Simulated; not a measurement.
System: ZrO₂, space group Fm-3m (No. 225) (one of a set of cubic test structures, which need not be the stable phase).

Input of one of the runs behind the figure:
```
crystal:
  lattice:
    - [0.0, 2.540845529647, 2.540845529647]
    - [2.540845529647, 0.0, 2.540845529647]
    - [2.540845529647, 2.540845529647, 0.0]
  atoms:
    - { symbol: Zr, position: [0, 0, 0] }
    - { symbol: O, position: [0.25, 0.25, 0.25] }
    - { symbol: O, position: [0.75, 0.75, 0.75] }
kpoints:
  mp_grid: { grid: [12, 12, 12] }
hamiltonian:
  xc: r2scan
  pseudopotentials:
    kind: paw
    paw:
      O: "pseudopotentials/pbe/paw/dft_paw_generated_hard_1/O.paw"
      Zr: "pseudopotentials/pbe/paw/dft_paw_generated_hard_1/Zr.paw"
scf:
  occupations: { method: fermi_dirac, width: 0.1 }
  convergence: { dr2_threshold: "1e-9 eV" }
  max_iter: 300
output:
  forces: true
  stress: true
basis:
  xc_grid: 2
```

Command:
```bash
dft run input.yaml --threads 1
```

Calculation (development build): equation of state of a cubic crystal from periodic Kohn-Sham density functional theory without spin, third-order Birch-Murnaghan fit to the free energies; pressure corrected for the finite basis. Level: r2SCAN.

structure type fluorite; atoms in cell 3; space group number 225; lattice centring face-centred primitive; k mesh 12×12×12; occupation method Fermi–Dirac; occupation width 0.1 eV; wave cutoff 700 eV; datasets hard PAW; density tolerance 1e−09 eV; bands 16; density cutoff ratio 4; search for lower states default; xc grid level 2.

Describe the result: the energy above the lowest point and pressure against volume. The volume takes the values 10.27, 10.60, 10.94, 11.27, 11.61 Å³/atom.

A third-order Birch–Murnaghan fit gives V0 = 10.98 Å³/atom, B0 = 257 GPa and B′ = 4.2. The energy above the lowest point is 41.5 meV/atom at volume 10.27 Å³/atom and 26.0 meV/atom at 11.61 Å³/atom; the lowest computed point is at volume 10.94 Å³/atom (0.0 meV/atom). The pressure falls from 19.8 GPa at volume 10.27 Å³/atom to −12.7 GPa at 11.61 Å³/atom, and changes sign near 10.98 Å³/atom.

| volume (Å³/atom) | energy above the lowest point (meV/atom) | pressure (GPa) |
| --- | --- | --- |
| 10.27 | 41.5 | 19.8 |
| 10.60 | 10.9 | 9.7 |
| 10.94 | 0.0 | 1.0 |
| 11.27 | 5.8 | −6.4 |
| 11.61 | 26.0 | −12.7 |

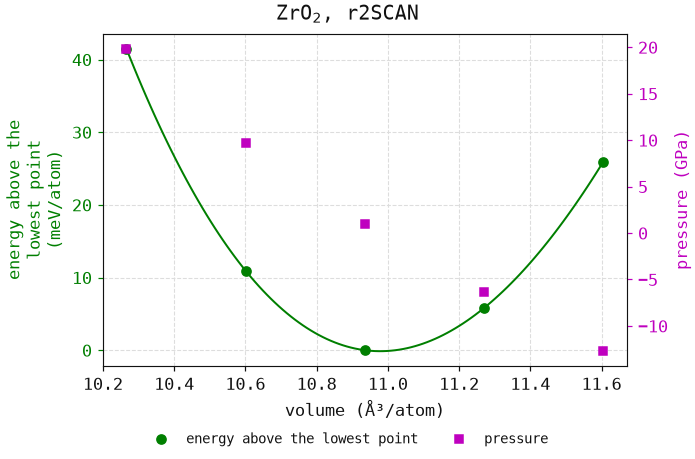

Limits of the calculation: cubic model structure, not the ambient form; pseudopotentials made with PBE, not this functional.
